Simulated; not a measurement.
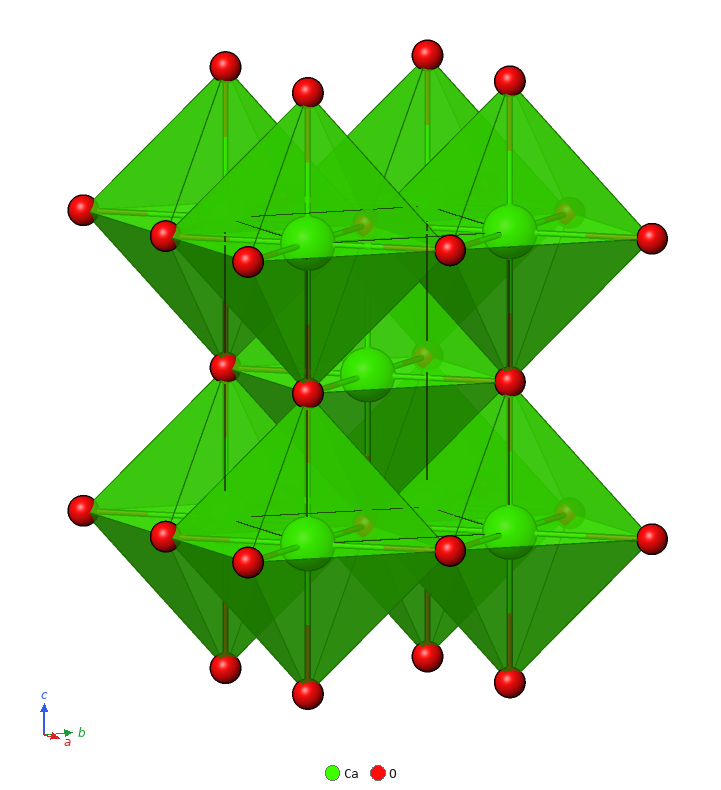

Crystal structure, polyhedral style, seen slightly off an axis. The edges of the conventional unit cell are marked. Some neighbours outside the box are added.

CaO, space group Immm (No. 71), a = 3.308 Å, b = 3.473 Å, c = 4.795 Å, α = 90.00°, β = 90.00°, γ = 90.00°. It goes back to a structure type filled with these elements by a generator (whether the compound takes this form wasn't checked). The cell was then strained or its atoms displaced on purpose. The program was used for an electronic-structure calculation on it.

This one geometry was computed with an electronic-structure code (DFT, plane waves, PAW) at three levels of theory: PBE, HSE06 and r2SCAN. It was relaxed with r2SCAN and then strained.

> Which level gives the highest pressure at this volume, and what does that say about its equilibrium volume?

Highest: PBE (2.5 GPa), which points to the largest equilibrium volume. Lowest, with the smallest volume: HSE06 (0.2 GPa) and r2SCAN (0.0 GPa). Levels within 0.5 GPa of each other can't be told apart.

> How does the band gap change with the level of theory?

PBE: a gap of 3.55 eV, indirect; r2SCAN: a gap of 4.09 eV, indirect; HSE06: a gap of 5.21 eV, indirect.

> Collect the results in a table.

| level | cutoff (eV) | k-mesh of the run's cell | gap (eV) | pressure (GPa) |
| --- | --- | --- | --- | --- |
| PBE | 420 | 10×10×10 | 3.55 | 2.5 |
| HSE06 | 420 | 6×6×6 | 5.21 | 0.2 |
| r2SCAN | 500 | 10×10×10 | 4.09 | 0.0 |

Gaps are taken on the k-mesh, the band path or extra points of each run.

Wall time of the runs with 2 atoms in the input: PBE single point, 2.2 s; r2SCAN single point, 4.7 s; HSE06 single point, 26 s. They ran on 4 threads (processor not recorded). Launch command: `dft run input.yaml --threads 4 --pin off --max-ram 3686MiB --backend cpu --events-out ev --progress --plain --runs-dir out`. Each time covers all that its run computed. The program was a development build.
